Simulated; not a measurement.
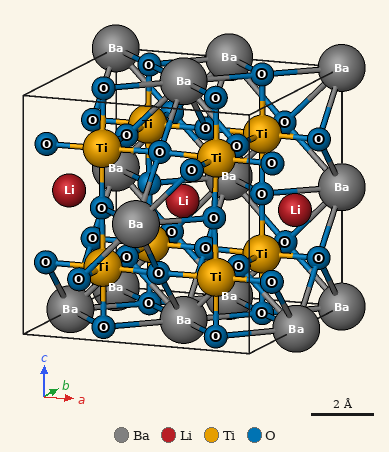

Starting structure of a defect cell of composition Ba6Li2Ti8O24. Style: ball-and-stick. Shown: the cell of the calculation (origin shifted), slightly off an axis.

The calculation used DFT, PBEsol, PAW, plane waves.

The input:
```yaml
crystal:
  lattice:
    - [7.940420, 0.000000, 0.000000]
    - [0.000000, 7.940420, 0.000000]
    - [0.000000, 0.000000, 7.940420]
  atoms:
    - { symbol: Ba, position: [0.002376, 0.998347, 0.001589] }
    - { symbol: Ba, position: [0.999902, 0.999564, 0.501901] }
    - { symbol: Ba, position: [0.002577, 0.506498, 0.999249] }
    - { symbol: Ba, position: [0.500464, 0.998068, 0.997791] }
    - { symbol: Ba, position: [0.502364, 0.994234, 0.499025] }
    - { symbol: Ba, position: [0.503599, 0.501507, 0.004584] }
    - { symbol: Li, position: [0.999641, 0.503756, 0.498932], spin: 1 }
    - { symbol: Li, position: [0.499958, 0.496195, 0.502725], spin: 1 }
    - { symbol: Ti, position: [0.252415, 0.250033, 0.249922] }
    - { symbol: Ti, position: [0.252078, 0.254065, 0.748396] }
    - { symbol: Ti, position: [0.251185, 0.747151, 0.248442] }
    - { symbol: Ti, position: [0.250842, 0.752015, 0.749822] }
    - { symbol: Ti, position: [0.750232, 0.253014, 0.249751] }
    - { symbol: Ti, position: [0.748552, 0.247980, 0.748758] }
    - { symbol: Ti, position: [0.756203, 0.748552, 0.251731] }
    - { symbol: Ti, position: [0.743933, 0.749812, 0.750475] }
    - { symbol: O, position: [0.248659, 0.254564, 0.000597] }
    - { symbol: O, position: [0.244818, 0.246238, 0.499382] }
    - { symbol: O, position: [0.250303, 0.750615, 0.999363] }
    - { symbol: O, position: [0.250603, 0.747857, 0.500684] }
    - { symbol: O, position: [0.752762, 0.251887, 0.000135] }
    - { symbol: O, position: [0.746262, 0.249368, 0.500018] }
    - { symbol: O, position: [0.751407, 0.750231, 0.999916] }
    - { symbol: O, position: [0.750138, 0.751742, 0.501999] }
    - { symbol: O, position: [0.998315, 0.247426, 0.247958] }
    - { symbol: O, position: [0.001533, 0.253647, 0.753212] }
    - { symbol: O, position: [0.000656, 0.752590, 0.250858] }
    - { symbol: O, position: [0.002537, 0.750939, 0.752827] }
    - { symbol: O, position: [0.498125, 0.251638, 0.250373] }
    - { symbol: O, position: [0.503074, 0.245841, 0.747811] }
    - { symbol: O, position: [0.500004, 0.750267, 0.251273] }
    - { symbol: O, position: [0.502050, 0.749358, 0.748259] }
    - { symbol: O, position: [0.251604, 0.998443, 0.247323] }
    - { symbol: O, position: [0.246116, 0.003039, 0.747373] }
    - { symbol: O, position: [0.250079, 0.498900, 0.247482] }
    - { symbol: O, position: [0.243945, 0.497671, 0.751602] }
    - { symbol: O, position: [0.747890, 0.001220, 0.249689] }
    - { symbol: O, position: [0.750004, 0.998132, 0.750284] }
    - { symbol: O, position: [0.754209, 0.500596, 0.244483] }
    - { symbol: O, position: [0.752026, 0.502430, 0.752637] }
  symmetry: { detect: false }
kpoints:
  mp_grid: { grid: [1, 1, 1], shift: [0.25, 0.25, 0.25] }
hamiltonian:
  xc: pbesol
magnetization:
  spin_polarized: true
scf:
  occupations: { method: fermi_dirac, width: 0.01 }
relax:
  f_tol: 0.03
  max_steps: 80
  escape_saddle: false
  adjacent_minimum: "off"
output:
  forces: true
  eigenvalues: true
  populations: true
```

Run as
```bash
dft run in.yaml --threads 7 --pin off --max-ram 13300MiB --runs-dir r --events-out ev --progress --plain
```

**What does the optimiser find from here?**

After 16 geometry steps the energy has fallen by 1.609 eV per cell of the calculation. The largest force component goes from 1.1 to 0.022 eV/Å. The largest moves, 1.60 Å, are those of Li7 and Li8. Li7 goes along +a. Largest moves by element: Li 1.60 Å, O 0.16 Å, Ti 0.13 Å, Ba 0.11 Å. The cell stays as it was. Some distances before and after: Li8–O24 2.840 → 1.959 Å, Li8–O39 2.878 → 2.007 Å, Li8–O40 2.819 → 1.960 Å, Li7–O36 2.791 → 1.959 Å. New bonds form, among them: Li7–O18 (2.82 → 2.01 Å), Li7–O20 (2.78 → 1.96 Å), Li7–O35 (2.82 → 2.01 Å), Li7–O36 (2.79 → 1.96 Å). Among the angles between lasting bonds that change: Ti9–O29–Ti13 179.7° → 168.7°, O25–Ti9–O29 179.6° → 168.7°, O25–Ti13–O29 178.4° → 168.7°.

Step by step:

```csv
step,"E − E(0), meV/atom","largest force component, eV/Å"
0,0.00,1.0840
1,-2.34,0.9974
2,-9.13,0.3590
3,-10.54,0.1824
4,-10.95,0.0943
5,-12.02,0.2277
6,-13.97,0.3483
7,-16.69,0.3569
8,-19.69,0.3822
9,-22.96,0.3724
10,-26.41,0.3209
11,-29.52,0.2954
12,-33.21,0.3041
13,-36.71,0.1969
14,-39.22,0.1956
15,-40.09,0.0597
16,-40.22,0.0216
```

Final geometry:

```
CELL_PARAMETERS angstrom
7.94042 0.00000 0.00000
0.00000 7.94042 0.00000
0.00000 0.00000 7.94042
ATOMIC_POSITIONS crystal
Ba 0.99344 0.00292 0.00291
Ba 0.99291 0.00346 0.50160
Ba 0.99282 0.50202 0.00344
Ba 0.49349 0.00297 0.00301
Ba 0.49285 0.00350 0.50169
Ba 0.49286 0.50202 0.00345
Li 0.20071 0.50110 0.50082
Li 0.70078 0.50102 0.50081
Ti 0.24902 0.26103 0.26095
Ti 0.24867 0.26088 0.75342
Ti 0.24872 0.75342 0.26089
Ti 0.24976 0.75356 0.75352
Ti 0.74897 0.26103 0.26104
Ti 0.74872 0.26070 0.75347
Ti 0.74869 0.75337 0.26088
Ti 0.74963 0.75337 0.75347
O 0.23746 0.25030 0.99353
O 0.23534 0.25081 0.49619
O 0.23785 0.74575 0.99479
O 0.23599 0.74529 0.49672
O 0.73751 0.25022 0.99347
O 0.73526 0.25084 0.49620
O 0.73789 0.74594 0.99480
O 0.73593 0.74521 0.49671
O 0.98378 0.24369 0.24350
O 0.98485 0.24542 0.74988
O 0.98478 0.74993 0.24524
O 0.98469 0.75125 0.75091
O 0.48377 0.24361 0.24343
O 0.48481 0.24537 0.74996
O 0.48478 0.74990 0.24521
O 0.48476 0.75126 0.75101
O 0.23727 0.99368 0.25000
O 0.23771 0.99516 0.74538
O 0.23515 0.49631 0.25054
O 0.23587 0.49692 0.74499
O 0.73725 0.99369 0.25004
O 0.73771 0.99525 0.74525
O 0.73512 0.49631 0.25046
O 0.73588 0.49697 0.74509
```

The end point in the same view:

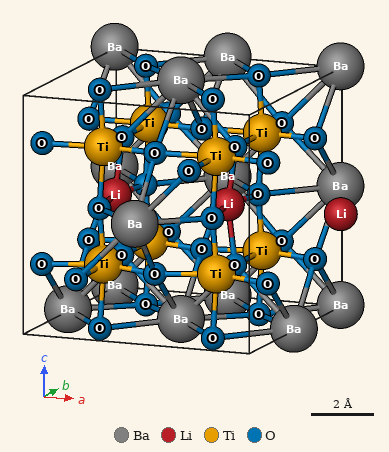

Limits of the set-up: the periodic images lie only 7.9 Å apart, so the values are limited by the cell's size.

Run time: the PBEsol relaxation behind this (40 atoms in its input) needed 2.3 min (wall time) on 7 threads of Arm Neoverse V2. The host was shared, and the program was a development build.
